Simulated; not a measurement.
YSi2Pd2

```xyz
10
Lattice="4.0445 0.0000 0.0000 0.0000 4.0445 0.0000 0.0000 0.0000 9.8971" Properties=species:S:1:pos:R:3 pbc="T T T"
Y     0.0000    0.0000    0.0000
Y     2.0222    2.0222    4.9485
Si    0.0000    0.0000    3.8133
Si    2.0222    2.0222    8.7619
Si    0.0000    0.0000    6.0837
Si    2.0222    2.0222    1.1352
Pd    0.0000    2.0222    2.4743
Pd    2.0222    0.0000    7.4228
Pd    2.0222    0.0000    2.4743
Pd    0.0000    2.0222    7.4228
```

Space group I4/mmm; a generated structure, not necessarily the stable one; changed on purpose from its base cell (volume × 0.94, shape and atoms relaxed); computed pressure about 9 GPa in this cell; computed without spin polarisation.

The calculation used DFT PBE, scalar-relativistic, plane waves, PAW.

**Predict the valence pseudo-density and electron localisation function between the atoms.**

Si–Pd (2.43 Å): ρ is about 0.5 e/Å³ halfway; the ELF peaks at about 0.70 in the valence shell of Si, 0.8 Å from its nucleus, and is about 0.40 at the midpoint.
Y–Pd (3.20 Å): ρ is about 0.15 e/Å³ halfway; the ELF is about 0.20 at the midpoint (no shared electron pair shows on this line).

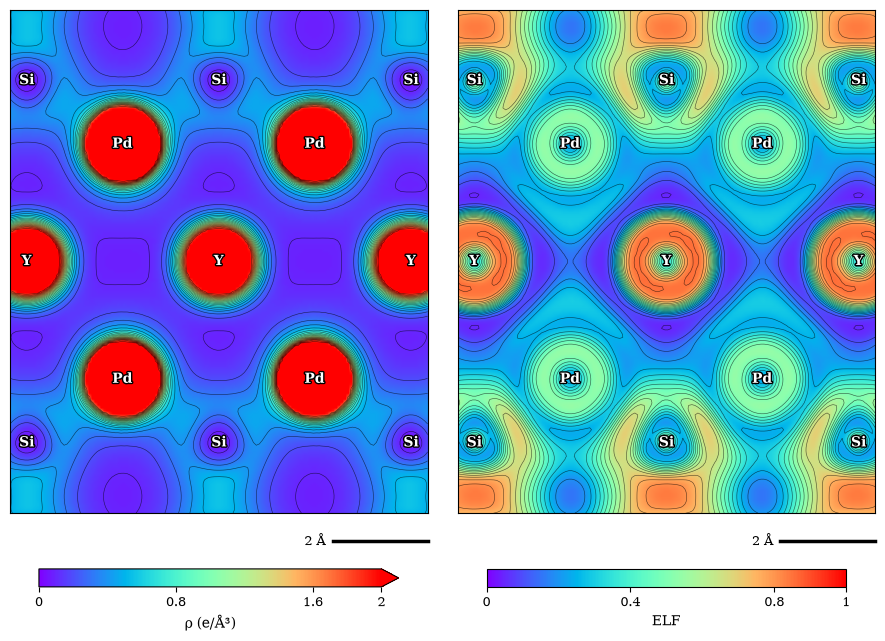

Computed valence pseudo-density and electron localisation function on the (010) plane of the conventional cell, in this order. 

Core electrons are frozen (PAW), and the valence fields are smoothed inside the atomic spheres.

The PBE fixed-volume relaxation behind this (5 atoms in its input) needed 71 s of wall time on one thread of Arm Neoverse V2, with a peak memory of 0.52 GiB. The command was `dft run input.yaml --threads 1 --pin off --max-ram 2560MiB --backend cpu --events-out ev --progress --plain --runs-dir out`. The host was shared with other jobs. The program was a development build.
